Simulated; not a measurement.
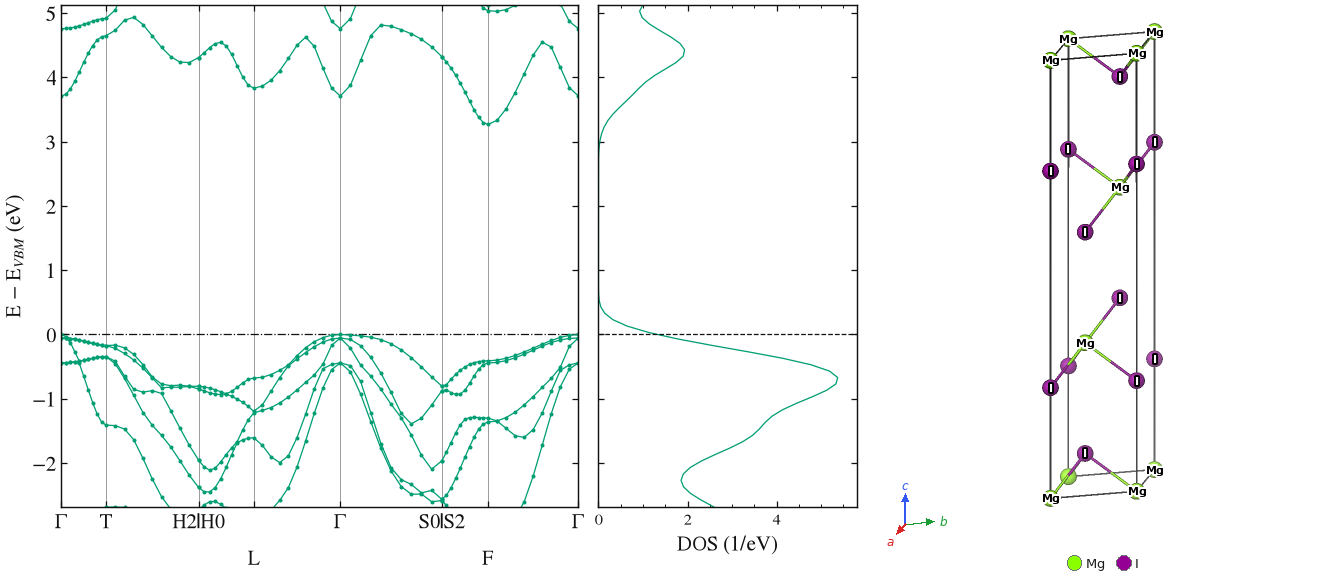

Band structure and density of states, beside the structure. Energies are counted from the top of the valence band. The DOS curve is built from the levels of the k mesh with Gaussians 0.55 eV wide, which also blur the band edges; ripples of that width can come from the mesh.

The input:

```
crystal:
  lattice:
    - [2.0786781694, 1.2001254006, 6.8923444867]
    - [-2.0786781694, 1.2001254006, 6.8923444867]
    - [0.0, -2.4002508013, 6.8923444867]
  atoms:
    - { symbol: Mg, position: [0.0, 0.0, 0.0] }
    - { symbol: I, position: [0.2526882514, 0.2526882514, 0.2526882514] }
    - { symbol: I, position: [0.7473117486, 0.7473117486, 0.7473117486] }
kpoints:
  mp_grid: { grid: [8, 8, 8] }
  band_path:
    path:
      - [[0.0, 0.0, 0.0], [0.5, 0.5, 0.5], [0.8131204604547, 0.1868795395453, 0.5]]
      - [[0.5, -0.1868795395453, 0.1868795395453], [0.5, -6.1332736467e-17, -2.59932400063e-17], [0.0, 0.0, 0.0], [0.3434397697726, -0.3434397697726, 4.339617561011e-18]]
      - [[0.6565602302274, -1.128794759111e-16, 0.3434397697726], [0.5, -5.198648001259e-17, 0.5], [0.0, 0.0, 0.0]]
    npoints: 10
hamiltonian:
  xc: pbe
scf:
  occupations: { method: fermi_dirac, width: 0.02 }
  n_extra_bands: 4
output:
  forces: true
  stress: true
  eigenvalues: true
```

System: MgI$_{2}$, space group R-3m (No. 166), 3 atoms in the primitive cell, relaxed with r2SCAN+rVV10.

PBE, built-in PAW set, no spin polarisation, no spin-orbit coupling, 8×8×8 k mesh, 420 eV cutoff.

> Metal, semiconductor or insulator, and what is the gap?

The material is gapped. The gap along this path is 3.27 eV and indirect, from the valence-band top at Γ to the conduction-band bottom at F; the smallest direct gap is 3.68 eV, at F.

> What are the direct gaps at L, Γ and F?

The direct gaps are 4.51 eV at L, 3.71 eV at Γ and 3.68 eV at F.

> Where is the tallest peak of the filled states in the window?

Within the window shown, the tallest peak of the filled states lies 0.7 eV under the valence-band top, at about 5.4 states per eV and cell.

Spin-orbit coupling is left out, which matters for I. LDA, GGA and most meta-GGA functionals understate gaps. The usual form of MgI2 is the layered CdI2 type. In reduced coordinates of the cell that was run, L is (0.5, 0, 0) and F is (0.5, 0.5, 0).

The PBE band structure behind this (3 atoms in its input) took 5.3 s of wall time on 2 threads of Arm Neoverse V2. Command: `dft run input.yaml --threads 2 --pin off --max-ram 2211MiB --backend cpu --events-out ev --progress --plain --runs-dir out`. The host was shared, and the program was a development build.
